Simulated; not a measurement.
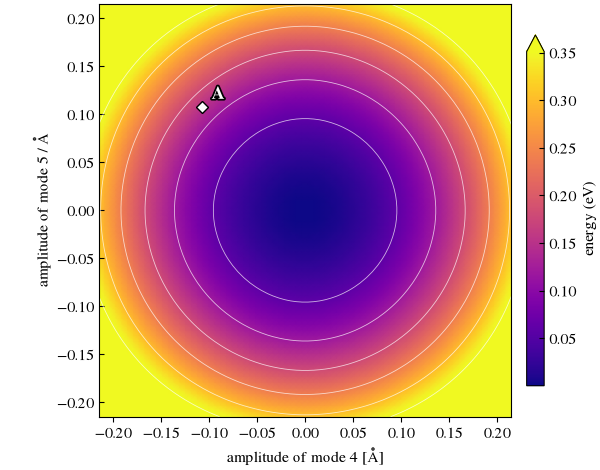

ThSb (Fm-3m, No. 225; 4 atoms in the cell). The energy is mapped over two normal modes frozen in (zone-centre modes of the 4-atom cell of this scan, which folds in the wave vector (0, 0, 1/2) of the primitive cell). First axis: amplitude of mode 4 (87 cm⁻¹), largest displacement. Second axis: amplitude of mode 5 (87 cm⁻¹), largest displacement. Nothing is relaxed (the cell and all other modes fixed). The grid has 5 × 5 points; 13 points were computed and 12 follow by symmetry. Points are written as (first, second). All energies are given in eV per cell relative to the lowest grid point. These are results of DFT PBEsol, scalar-relativistic, plane waves, PAW, not measurements. Settings: cutoff 420 eV, k-mesh 12×12×12, gaussian smearing 0.15 eV, no spin polarisation.

In the figure: a smooth colour map with a few white contour lines, one colour for all values above the top of the scale, the point A. Between grid points the surface is interpolated.

Which way does the force act at A, and how strong is it?

Answer. A, at (−0.107 Å, 0.107 Å), is not a stationary point. The computed force is 1.4 eV for each Å towards larger values of the first coordinate and 1.4 eV for each Å towards smaller values of the second coordinate.

Time and hardware: the run behind this (4 atoms in its input) took 14 min of wall time on 4 threads of Arm Neoverse V1. Launch command: `dft run input.yaml --threads 4 --pin off --max-ram 10240MiB --backend cpu --events-out ev --progress --plain --runs-dir out`. The host was shared with other jobs. The program was a development build.
